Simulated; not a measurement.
# Run report: WSe3, single-point calculation

System: WSe3 (8 atoms in the cell).
Method: DFT r2SCAN, scalar-relativistic, plane waves, PAW, spin-polarised.

The structure was made by swapping elements on the sites of another compound; it need not be a known phase. It belongs to a series of runs on one base structure; here: A15 type (Pm-3n, No. 223). Figures and captions count atoms from 1; the log counts them from 0 in places.

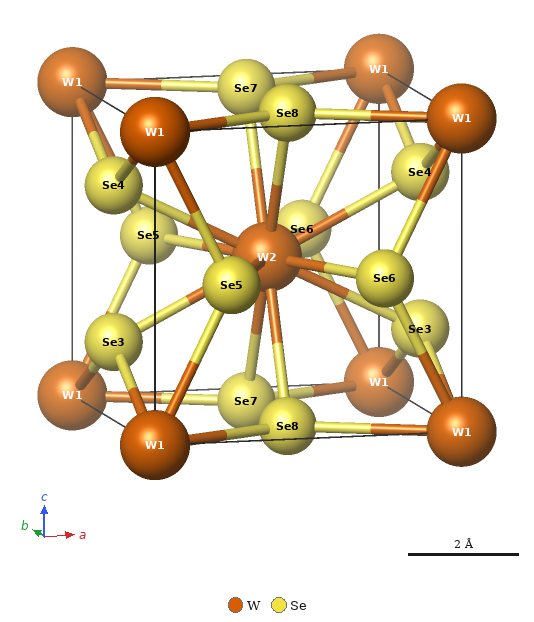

The input geometry (ball-and-stick view of the cell of the calculation, seen slightly off an axis; atoms are numbered from 1 in the order of the input).

**Summary**

- outcome: converged
- space group (tolerance 0.01 Å): Pm-3n (223)
- electrons treated: 124
- free energy: −53654.1663 eV
- Fermi energy: 9.751 eV
- gap on the k-point mesh: none (metallic)
- net moment of the cell: 4.50 μB
- integrated absolute moment: 8.17 μB
- pressure: −14.65 GPa
- largest force (length of the vector): under 0.001 eV/Å
- hardware: 1 thread of Arm Neoverse V2, 128 GiB of memory available, shared host
- wall time: 64 s
- peak memory: 1 GiB

**Notes**

The electronic state found may not be the lowest one. Warnings of the run: spin is on but no starting moments are given. Spin–orbit coupling is left out, which matters for W. The cell is under a tension of 14.6 GPa at this level, so it is not at its volume of zero pressure.

**The input**
```yaml
crystal:
  lattice:
    - [5.805285206, 0.0, 0.0]
    - [0.0, 5.805285206, 0.0]
    - [0.0, 0.0, 5.805285206]
  atoms:
    - { symbol: W, position: [0.0, 0.0, 0.0] }
    - { symbol: W, position: [0.5, 0.5, 0.5] }
    - { symbol: Se, position: [0.0, 0.5, 0.25] }
    - { symbol: Se, position: [0.0, 0.5, 0.75] }
    - { symbol: Se, position: [0.25, 0.0, 0.5] }
    - { symbol: Se, position: [0.75, 0.0, 0.5] }
    - { symbol: Se, position: [0.5, 0.75, 0.0] }
    - { symbol: Se, position: [0.5, 0.25, 0.0] }
basis:
  ecutwfc: 500
kpoints:
  mp_grid: { grid: [4, 4, 4] }
hamiltonian:
  xc: r2scan
scf:
  occupations: { method: gaussian, width: 0.1 }
  lower_state_search: "off"
output:
  forces: true
  stress: true
  eigenvalues: true
  populations: true
magnetization:
  spin_polarized: true
```

Launched with:
```bash
dft run input.yaml --threads 1 --pin off --max-ram 2560MiB --backend cpu --events-out ev --progress --plain --runs-dir out
```

**Log**
```
Engine: dft, aarch64-unknown-linux-gnu
Pseudopotentials: kind: paw
Pseudopotential: W, paw, valence charge 14, recommended cutoff 500 eV (meta_gga), W.paw
Pseudopotential: Se, paw, valence charge 16, recommended cutoff 500 eV (meta_gga), Se.paw
Functional definition: r2SCAN
  parameter k0 = 0.174
  parameter k1 = 0.065
  parameter a1 = 4.9479
  exchange = r2scan_x(k0 = k0, k1 = k1, a1 = a1)
  correlation = r2scan_c
Crystal: 8 atoms, lattice volume = 195.646 Å³
Basis set: ecut = 500 eV, 4945 PW (Γ), exchange–correlation on 180×180×180 points (64 copies of the dense FFT grid, shifted against one another)
Bands: 75, of which v1, the nominal top of the filled ones, is band 62 counted from 1 (61 counted from 0)
Symmetry: 48 space group operations
Space group: Pm-3n (ITA 223), of the structure as read, at distance tolerance 5.8e-5 Å
k-points: 10 of 64
Non-local potential: W, projectors of the file, l = 0: 3, l = 1: 2, l = 2: 2, l = 3: 1
Non-local potential: Se, projectors of the file, l = 0: 2, l = 1: 2, l = 2: 3, l = 3: 1
PAW form: soft (Blöchl's): semilocal exchange-correlation on the pseudo side does not see the compensation charge
PAW frozen core: W, regenerated for the run's functional (the file was generated under x = pbe(κ = 0.804, μ = 0.2195149727645171), c = pbe(β = 0.06672455060314922))
PAW frozen core: Se, regenerated for the run's functional (the file was generated under x = pbe(κ = 0.804, μ = 0.2195149727645171), c = pbe(β = 0.06672455060314922))
PAW one-centre angular grid: W, 590 points (default); XC on 160 Gauss nodes
PAW one-centre angular grid: Se, 590 points (default); XC on 160 Gauss nodes
Initial density: superposition of atomic densities (chi_scale 0.1, normalization cell, long waves kept (reshape's long-wave potential 0.00 eV rms))
Initial wavefunctions: pseudopotential atomic-orbital guess
Functional: x = r2scan, c = r2scan; τ floored in thin density (d = 2e-4 eV/Å³)
iter 1 solved again at ethr=1.37e-3 eV; its pass at ethr=3.10e-3 eV (dr2=1.70e0 eV) is discarded
SCF iter   1: F=-53652.328725 eV  HF=-53653.073958 eV  |F-HF|=7.45e-1  |Δ(HF+E_count)|=         —  Δρ=1.19e-2 (↑1.19e-2 ↓1.19e-2)  dr2=1.70e0  dr2_τ=7.80e-3  dr2_m=0.00e0  M=0.000 μB ∫|m|=0.000 μB  β_m=0.30  ethr=1.37e-3  ⟨swp⟩=1.0  Hψ=3668  notcnv=0
preconditioner: auto → Kerker (q_TF=auto, 2.529 Å⁻¹)  [metal: Δε(μ)=0.065 eV  Ē_g=7.090 eV  σ=0.100 eV  W_gap=0.35  n_scr=56 (ndim 8)  ℏωp=18.4 eV  f_vac=0.000  D(μ)=7.46/eV (n_scr^D=56)]
spin=Collinear: Kerker preconditioning applied to the charge; magnetization (m = ρ↑ − ρ↓) channel mixes plain (no charge-response kernel on spin).
SCF iter   2: F=-53646.645203 eV  HF=-53643.797260 eV  |F-HF|=2.85e0  |Δ(HF+E_count)|=    9.28e0  Δρ=6.34e-2 (↑6.34e-2 ↓4.81e-2)  dr2=2.98e0  dr2_τ=8.50e-1  dr2_m=5.35e0  M=11.673 μB ∫|m|=11.838 μB  ethr=1.37e-3  ⟨swp⟩=2.0  Hψ=924  notcnv=0
Mixer restart at iter 2: flushing history
SCF iter   3: F=-53653.465546 eV  HF=-53652.227883 eV  |F-HF|=1.24e0  |Δ(HF+E_count)|=         —  Δρ=2.42e-2 (↑2.33e-2 ↓2.42e-2)  dr2=4.05e-1  dr2_τ=1.15e-1  dr2_m=8.98e-1  M=5.449 μB ∫|m|=5.638 μB  β_m=0.30  ethr=1.37e-3  ⟨swp⟩=4.0  Hψ=3763  notcnv=0  defer=40
SCF iter   4: F=-53653.810245 eV  HF=-53652.837484 eV  |F-HF|=9.73e-1  |Δ(HF+E_count)|=   6.10e-1  Δρ=2.02e-2 (↑1.89e-2 ↓2.02e-2)  dr2=2.57e-1  dr2_τ=4.24e-3  dr2_m=6.14e-1  M=4.875 μB ∫|m|=5.724 μB  β_m=0.65  ethr=3.27e-4  ⟨swp⟩=2.0  Hψ=2312  notcnv=0  defer=92
SCF iter   5: F=-53653.830023 eV  HF=-53654.018608 eV  |F-HF|=1.89e-1  |Δ(HF+E_count)|=    1.18e0  Δρ=9.75e-3 (↑9.75e-3 ↓4.52e-3)  dr2=3.45e-1  dr2_τ=2.23e-2  dr2_m=6.48e-2  M=4.500 μB ∫|m|=7.017 μB  β_m=0.66  ethr=2.07e-4  ⟨swp⟩=2.5  Hψ=2516  notcnv=0  defer=92
SCF iter   6: F=-53654.076945 eV  HF=-53654.116907 eV  |F-HF|=4.00e-2  |Δ(HF+E_count)|=   9.83e-2  Δρ=6.23e-3 (↑6.23e-3 ↓2.94e-3)  dr2=8.88e-2  dr2_τ=3.22e-3  dr2_m=3.41e-2  M=4.488 μB ∫|m|=7.641 μB  β_m=0.83  ethr=2.07e-4  ⟨swp⟩=2.0  Hψ=2205  notcnv=0  defer=101
SCF iter   7: F=-53654.150751 eV  HF=-53654.153533 eV  |F-HF|=2.78e-3  |Δ(HF+E_count)|=   3.66e-2  Δρ=2.06e-3 (↑1.40e-3 ↓2.06e-3)  dr2=1.13e-2  dr2_τ=4.04e-4  dr2_m=4.39e-3  M=4.500 μB ∫|m|=7.791 μB  β_m=0.78  ethr=7.16e-5  ⟨swp⟩=2.0  Hψ=2081  notcnv=0  defer=101
SCF iter   8: F=-53654.159441 eV  HF=-53654.162172 eV  |F-HF|=2.73e-3  |Δ(HF+E_count)|=   8.64e-3  Δρ=1.31e-3 (↑9.47e-4 ↓1.31e-3)  dr2=6.00e-3  dr2_τ=1.25e-4  dr2_m=1.80e-3  M=4.500 μB ∫|m|=7.987 μB  β_m=0.88  ethr=9.14e-6  ⟨swp⟩=2.6  Hψ=2740  notcnv=0  defer=101
SCF iter   9: F=-53654.166224 eV  HF=-53654.166057 eV  |F-HF|=1.67e-4  |Δ(HF+E_count)|=   3.89e-3  Δρ=2.48e-4 (↑2.48e-4 ↓2.43e-4)  dr2=7.77e-5  dr2_τ=3.46e-6  dr2_m=8.70e-5  M=4.500 μB ∫|m|=8.182 μB  β_m=0.94  ethr=4.83e-6  ⟨swp⟩=2.0  Hψ=1986  notcnv=0  defer=101
SCF iter  10: F=-53654.166266 eV  HF=-53654.166268 eV  |F-HF|=2.08e-6  |Δ(HF+E_count)|=   2.10e-4  Δρ=7.53e-5 (↑4.68e-5 ↓7.53e-5)  dr2=2.50e-5  dr2_τ=3.73e-7  dr2_m=4.36e-6  M=4.500 μB ∫|m|=8.249 μB  β_m=0.96  ethr=6.26e-8  ⟨swp⟩=2.5  Hψ=2783  notcnv=0  defer=101
SCF iter  11: F=-53654.166287 eV  HF=-53654.166288 eV  |F-HF|=9.39e-7  |Δ(HF+E_count)|=   2.03e-5  Δρ=2.33e-5 (↑2.33e-5 ↓1.89e-5)  dr2=3.10e-6  dr2_τ=4.44e-8  dr2_m=4.86e-7  M=4.500 μB ∫|m|=8.236 μB  β_m=0.98  ethr=2.02e-8  ⟨swp⟩=2.0  Hψ=1892  notcnv=0  defer=101
SCF iter  12: F=-53654.166289 eV  HF=-53654.166289 eV  |F-HF|=1.72e-8  |Δ(HF+E_count)|=   1.18e-6  Δρ=3.40e-6 (↑3.40e-6 ↓3.17e-6)  dr2=9.72e-8  dr2_τ=7.69e-10  dr2_m=5.71e-9  M=4.500 μB ∫|m|=8.234 μB  ethr=8.06e-11  ⟨swp⟩=8.2  Hψ=6356  notcnv=0
SCF 1 converged in 12 iterations: F = -53654.166289 eV  dr2 = 9.72e-8
  greatest PAW one-centre occupation: 1.000 electrons in one spin orbital (limit 2), on the Se atom at site 3 (counted from 0), in its partial waves of l = 2
```

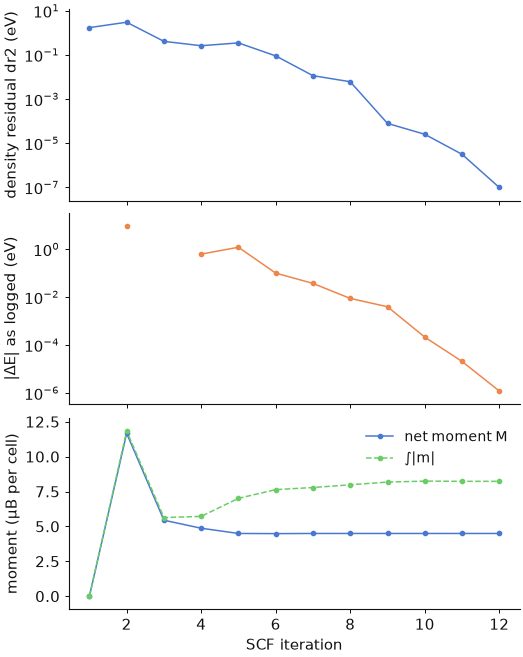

Convergence of the self-consistent field: density residual dr2, size of the energy change and magnetic moment against the SCF iteration. The residual falls almost steadily, with no more than small rises. The net moment goes from 0.0 to 4.5 μB per cell, with excursions between 0.0 and 11.7 on the way.

```
SCF converged after 12 iterations
Magnetization: 4.5000 μB (64.2500 up, 59.7500 down)
Absolute magnetization: 8.1747 μB (∫|ρ↑−ρ↓|, with the PAW one-centre terms)
Spin contamination: 1.0870 ħ² per cell (⟨S²⟩ above its minimum at these occupations)
Per-site moments (μB) at R_I (Å): [(2.743061724374595, 1.3386668985308303), (2.7430617243746003, 1.33866689853083), (-0.2519130452265747, 1.1973400737374997), (-0.25191304522657487, 1.1973400737374997), (-0.2519130452265745, 1.1973400737374997), (-0.2519130452265749, 1.1973400737374997), (-0.25191304522657526, 1.1973400737374997), (-0.25191304522657487, 1.1973400737374997)]
Free energy (F): -53654.166289 eV
Harris-Foulkes:  -53654.166289 eV  (|F-HF|=1.72e-8)
Internal energy: -53654.135317 eV  (E = F + TS)
E sigma→0 (E₀):  -53654.150803 eV
Entropy (-TS):   -0.030972 eV (-3.872 meV/atom)
Fermi energy:    9.751211 eV
--- Per-component energies (eV) ---
  E_band       = -2786.337202
  E_kinetic    = 1578.333571
  E_local      = -15487.870736  (includes V_loc(G=0)·N_el)
  E_nonlocal   = -3554.401309
  E_hartree    = 7393.403754
  E_xc         = -1067.397768
  E_vxc        = -1127.882220  (∫ρ·V_xc dr)
  E_paw        = -28744.154078  (= ΣΔE_a)
  E_vpaw       = 960.367452  (= ΣTr[D̂ρ^β])
  E_aug_tail   = -0.001318  (compensation charges beyond the density's cutoff)
  E_vtau       = 58.307129  (kinetic-family band-sum trace: ∫τ·v_τ [+ j·A + Jᵃ·Aᵃ] dr)
  E_ewald      = -13760.282913
  E_core_change = -11.764519  (= ΣΔE_core)
  E_smearing   = -0.030972  (= −TS)
  E_closure    = 0.000000  (closes the sum)
  Σ components = -53654.166289   (vs F -53654.166289, Δ=0.00e0)
--- Forces (eV/Å), atoms counted from 1 ---
  atom   1  W     -0.00000000     0.00000000     0.00000000
  atom   2  W      0.00000000     0.00000000     0.00000000
  atom   3  Se    -0.00000000    -0.00000000     0.00000000
  atom   4  Se    -0.00000000     0.00000000     0.00000000
  atom   5  Se     0.00000000    -0.00000000     0.00000000
  atom   6  Se     0.00000000     0.00000000     0.00000000
  atom   7  Se     0.00000000    -0.00000000     0.00000000
  atom   8  Se    -0.00000000     0.00000000     0.00000000
  max |Σ_I F_I| component: 1.16e-17 eV/Å
--- Stress (GPa, compression-positive) ---
      -14.645466      -0.000000       0.000000
        0.000000     -14.645466       0.000000
        0.000000       0.000000     -14.645466
  P = ⅓ Tr σ = -14.6455 GPa (-146.455 kbar)
--- Band table (eV; the first three rows and the last of 20) ---
  k-point 0 ↑: bands = ["-67.7102", "-67.7102", "-39.3733", "-39.3730", "-39.3730", "-39.3521", "-39.3521", "-39.3521", "-39.3232", "-39.3232", "-39.3232", "-39.3220", "-39.3220", "-39.3220", "-39.3173", "-39.3173", "-39.3173", "-39.3172", "-39.3172", "-39.3172", "-39.1923", "-39.1923", "-39.1919", "-39.1919", "-39.1917", "-39.1917", "-39.1917", "-39.1912", "-39.1912", "-39.1912", "-39.1902", "-39.1902", "-31.5210", "-31.5210", "-31.5210", "-31.5204", "-31.5204", "-31.5204", "-5.2584", "-3.8732", "-3.8732", "-2.2415", "-2.2415", "-2.2415", "3.9924", "3.9924", "4.1537", "5.2499", "5.2499", "5.2499", "6.1695", "6.1695", "6.1695", "7.4223", "7.4223", "7.4223", "8.1419", "8.1419", "8.1419", "8.6480", "8.6480", "9.2190", "9.2190", "9.3924", "10.3326", "10.7686", "10.7686", "10.7686", "10.7896", "10.7896", "10.7896", "12.2696", "12.2696", "12.2696", "15.0266"]
  k-point 1 ↑: bands = ["-67.7102", "-67.7102", "-39.3732", "-39.3730", "-39.3700", "-39.3552", "-39.3521", "-39.3521", "-39.3230", "-39.3229", "-39.3229", "-39.3222", "-39.3216", "-39.3216", "-39.3180", "-39.3180", "-39.3173", "-39.3173", "-39.3173", "-39.3172", "-39.1923", "-39.1923", "-39.1919", "-39.1918", "-39.1918", "-39.1918", "-39.1918", "-39.1912", "-39.1911", "-39.1911", "-39.1902", "-39.1902", "-31.5209", "-31.5209", "-31.5209", "-31.5205", "-31.5205", "-31.5205", "-5.0699", "-4.0784", "-3.7036", "-2.6065", "-2.2463", "-2.2463", "3.8065", "4.0649", "4.9731", "4.9832", "4.9832", "5.8016", "6.3278", "6.6076", "6.6526", "6.6526", "7.2101", "7.5746", "7.5746", "8.1760", "8.1760", "8.5586", "8.7186", "9.1802", "9.2488", "10.0588", "10.0588", "10.2430", "10.5836", "10.5836", "10.7295", "10.7609", "10.7931", "11.2861", "12.3651", "12.3651", "14.8291"]
  k-point 2 ↑: bands = ["-67.7102", "-67.7102", "-39.3731", "-39.3731", "-39.3626", "-39.3626", "-39.3521", "-39.3521", "-39.3227", "-39.3227", "-39.3226", "-39.3226", "-39.3200", "-39.3200", "-39.3198", "-39.3198", "-39.3173", "-39.3173", "-39.3173", "-39.3173", "-39.1922", "-39.1922", "-39.1919", "-39.1919", "-39.1919", "-39.1919", "-39.1915", "-39.1915", "-39.1910", "-39.1910", "-39.1903", "-39.1903", "-31.5208", "-31.5208", "-31.5207", "-31.5207", "-31.5207", "-31.5207", "-4.5861", "-4.5861", "-3.2363", "-3.2363", "-2.2511", "-2.2511", "3.9228", "3.9228", "4.8175", "4.8175", "5.9368", "5.9368", "6.7419", "6.7419", "7.0338", "7.0338", "7.0519", "7.0519", "7.8013", "7.8013", "8.3954", "8.3954", "8.9870", "8.9870", "9.1854", "9.1854", "9.6335", "9.6335", "10.4284", "10.4284", "10.7155", "10.7155", "11.0353", "11.0353", "12.3731", "12.3731", "15.7138"]
  k-point 9 ↓: bands = ["-66.3080", "-66.3080", "-39.3809", "-39.3809", "-39.3809", "-39.3809", "-39.3809", "-39.3809", "-39.3498", "-39.3498", "-39.3498", "-39.3498", "-39.3495", "-39.3495", "-39.3495", "-39.3495", "-39.3495", "-39.3495", "-39.3492", "-39.3492", "-39.2562", "-39.2562", "-39.2562", "-39.2562", "-39.2562", "-39.2562", "-39.2554", "-39.2554", "-39.2554", "-39.2554", "-39.2554", "-39.2554", "-29.4942", "-29.4942", "-29.4942", "-29.4942", "-29.4942", "-29.4942", "-3.8406", "-3.8406", "-3.8406", "-3.8406", "-3.8406", "-3.8406", "4.1095", "4.1095", "6.7653", "6.7653", "6.7653", "6.7653", "6.7653", "6.7653", "7.5634", "7.5634", "7.5634", "7.5634", "8.0560", "8.0560", "8.0560", "8.0560", "8.0560", "8.0560", "11.5179", "11.5179", "11.5179", "11.5179", "11.5179", "11.5179", "12.4158", "12.4158", "12.4158", "12.4158", "14.5312", "14.5312", "16.1501"]
--- Löwdin populations: 8 sites ---
  site symbol       q [e]    m [muB]
     0      W     13.1615     3.2075
     1      W     13.1615     3.2075
     2     Se     16.2169    -0.3333
     3     Se     16.2169    -0.3333
     4     Se     16.2169    -0.3333
     5     Se     16.2169    -0.3333
     6     Se     16.2169    -0.3333
     7     Se     16.2169    -0.3333
  spilling = 0.003031 (of n_electrons = 124.000000)
```

**File populations.tsv**
```
# site	symbol	l	j	q_up	q_dn
# orbitals = lowdin
# n_electrons = 124.000000
# spilling = 0.003031
0	W	0_5S	-	0.998653	0.998525
0	W	0_6S	-	0.400525	0.223708
0	W	1_5P	-	2.999578	2.999032
0	W	2_5D	-	3.785792	0.755736
1	W	0_5S	-	0.998653	0.998525
1	W	0_6S	-	0.400525	0.223708
1	W	1_5P	-	2.999578	2.999032
1	W	2_5D	-	3.785792	0.755736
2	Se	0_4S	-	0.988228	0.970312
2	Se	1_4P	-	1.953589	2.304822
2	Se	2_3D	-	4.999958	4.999944
3	Se	0_4S	-	0.988228	0.970312
3	Se	1_4P	-	1.953589	2.304822
3	Se	2_3D	-	4.999958	4.999944
4	Se	0_4S	-	0.988228	0.970312
4	Se	1_4P	-	1.953589	2.304822
4	Se	2_3D	-	4.999958	4.999944
5	Se	0_4S	-	0.988228	0.970312
5	Se	1_4P	-	1.953589	2.304822
5	Se	2_3D	-	4.999958	4.999944
6	Se	0_4S	-	0.988228	0.970312
6	Se	1_4P	-	1.953589	2.304822
6	Se	2_3D	-	4.999958	4.999944
7	Se	0_4S	-	0.988228	0.970312
7	Se	1_4P	-	1.953589	2.304822
7	Se	2_3D	-	4.999958	4.999944
```

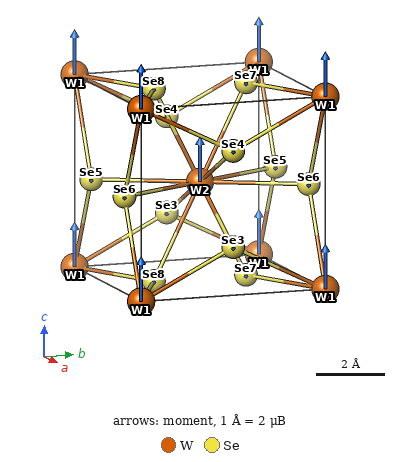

Magnetic moments of the sites as blue arrows (ball-and-stick view of the cell of the calculation, seen slightly off an axis; atoms are numbered from 1 in the order of the input); small moments hardly show. The run is collinear, so the axis drawn is arbitrary. Site moments: W1, W2 (2.74 μB); all 6 Se atoms (−0.25 μB). They are counted near the atoms and needn't add up to the moment of the cell.

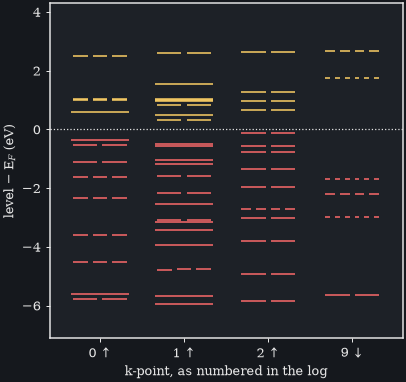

Kohn–Sham levels near the Fermi level (dotted) at the few k-points that the log prints; levels within 0.02 eV of each other stand side by side. The system is metallic on the full mesh.
